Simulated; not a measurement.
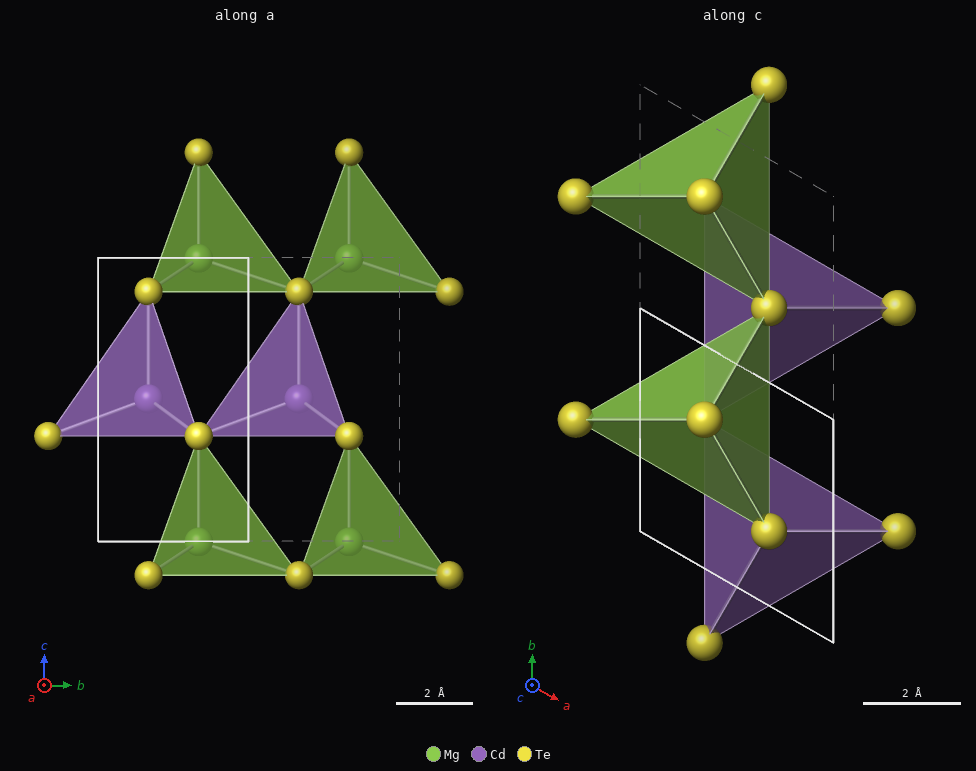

We look at a polyhedral model of the crystal along the a axis and along the c axis. Shown are 1×2×1 repeats of the conventional unit cell, one of them outlined in solid lines. A few atoms beyond the faces are included.

MgCdTe$_{2}$, space group P3m1 (No. 156), a = 4.61 Å, b = 4.61 Å, c = 7.52 Å, α = 90.00°, β = 90.00°, γ = 120.00°.

The calculation: G0W0 on PBE, plane waves, PAW, with a cutoff energy of 420 eV, k-points on a 6×6×2 grid, no spin polarisation.

Metal or not?

A semiconductor with a GW gap of 2.18 eV on the k-mesh; by the Kohn–Sham levels that the GW step starts from, with a gap of 1.32 eV, direct.

The model was built from a structure type filled with these elements by a generator (whether the compound takes this form wasn't checked). Earlier steps of the study may have refined or changed the cell and positions. The program was used for an electronic-structure calculation on it.

The run behind this (4 atoms in its input) took 24 min (wall time) on 2 threads of Intel Xeon at 2.5 GHz (Skylake/Cascade Lake). The host was shared, so the time is rough. The program was a development build.
